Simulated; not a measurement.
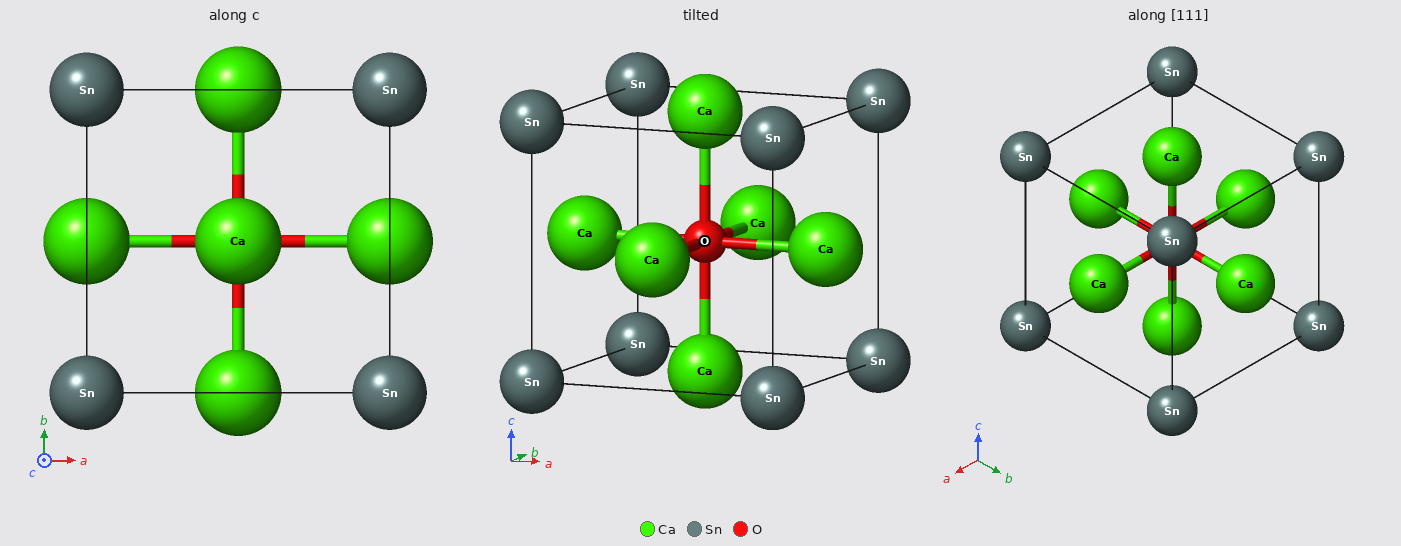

An orthographic ball-and-stick view of the structure, along the c axis, slightly off an axis and along [111]. One conventional unit cell is framed, with atoms on its boundary repeated.

**Read off the composition.**

Ca$_{3}$SnO. The cell holds 3 Ca, 1 Sn, 1 O, counting shared atoms by their share.

**State the lattice type.**

Primitive cubic.

**What is the name of this structure type?**

Cubic antiperovskite.

The cell started as a structure as deposited in the Crystallography Open Database. The cell was then strained or its atoms displaced on purpose. It was the input of a calculation with the program.

Time and hardware: the PBE single point behind this (5 atoms in its input) took 6.8 s of wall time on one thread of Arm Neoverse V1, with a peak memory of 0.38 GiB. The host was shared, and the program was a development build.
